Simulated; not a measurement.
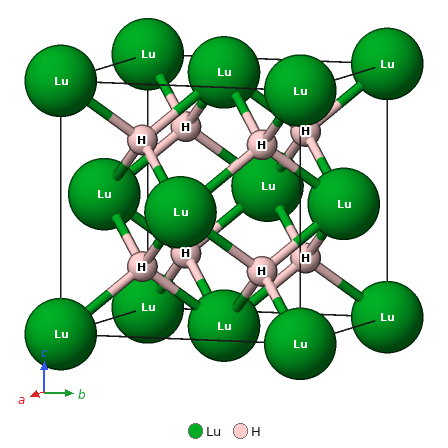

System: LuH₂, space group Fm-3m (No. 225) (cell built by us, not taken from a database). The picture shows the conventional cell.

Input of the run:
```
crystal:
  lattice:
    - [0.0, 2.4791671951, 2.4791671951]
    - [2.4791671951, 0.0, 2.4791671951]
    - [2.4791671951, 2.4791671951, 0.0]
  atoms:
    - { symbol: Lu, position: [0.0, 0.0, 0.0] }
    - { symbol: H, position: [0.25, 0.25, 0.25] }
    - { symbol: H, position: [0.75, 0.75, 0.75] }
basis:
  ecutwfc: 420
  ecutrho_ratio: 4
kpoints:
  mp_grid: { grid: [12, 12, 12] }
hamiltonian:
  xc: pbesol
scf:
  occupations: { method: methfessel_paxton, width: 0.2 }
output: {}
phonons:
  supercell: [2, 2, 2]
  qpath:
    path:
      - [[0.0, 0.0, 0.0], [0.5, 0.0, 0.5], [0.625, 0.25, 0.625]]
      - [[0.375, 0.375, 0.75], [0.0, 0.0, 0.0], [0.5, 0.5, 0.5], [0.5, 0.25, 0.75], [0.5, 0.0, 0.5]]
    npoints: 6
  electrical_resistivity: { mesh: [24, 24, 24], temperatures: [50, 100, 200, 300, 500] }
  superconductivity: { mesh: [24, 24, 24], eliashberg_equations: false }
```

Command:
```bash
dft run input.yaml --threads 8 --pin off --max-ram 15360MiB --backend cpu --events-out ev --progress --plain --runs-dir out
```

How it was computed, with an electronic-structure code: plane-wave density functional theory, PAW datasets, Methfessel-Paxton smearing 0.2 eV: resistivity and Hall coefficient from the Boltzmann equation with scattering by harmonic phonons alone, displaced supercell. Level: PBEsol, no spin polarisation.

- PAW set: soft_2
- wave cutoff: 420 eV
- k mesh: 12×12×12
- supercell: (2, 2, 2)
- fine mesh: 24×24×24

The resistivity zz equals the resistivity xx.

Describe the result: the resistivity xx against temperature. The temperature takes the values 50, 100, 200, 300, 500 K.

The resistivity xx rises from 0.5 μΩ·cm at temperature 50 K to 20.0 μΩ·cm at 500 K. The transport lambda xx is 0.321. The transport lambda zz is 0.321. The plasma energy xx is 5.13 eV. The plasma energy zz is 5.13 eV.

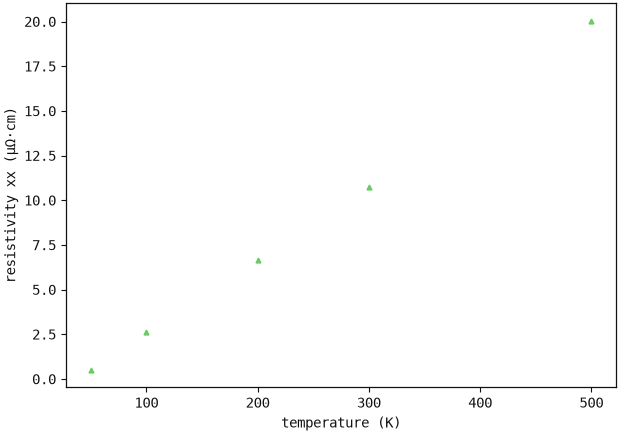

Limits of the calculation: no spin-orbit coupling, which matters for these elements; small supercell, couplings not converged in it.

Run time: the PBEsol phonon run behind this took 82 s (wall time) on 8 threads of Arm Neoverse V1, with a peak memory of 2.4 GiB. The host was shared with other jobs. The program was a development build.
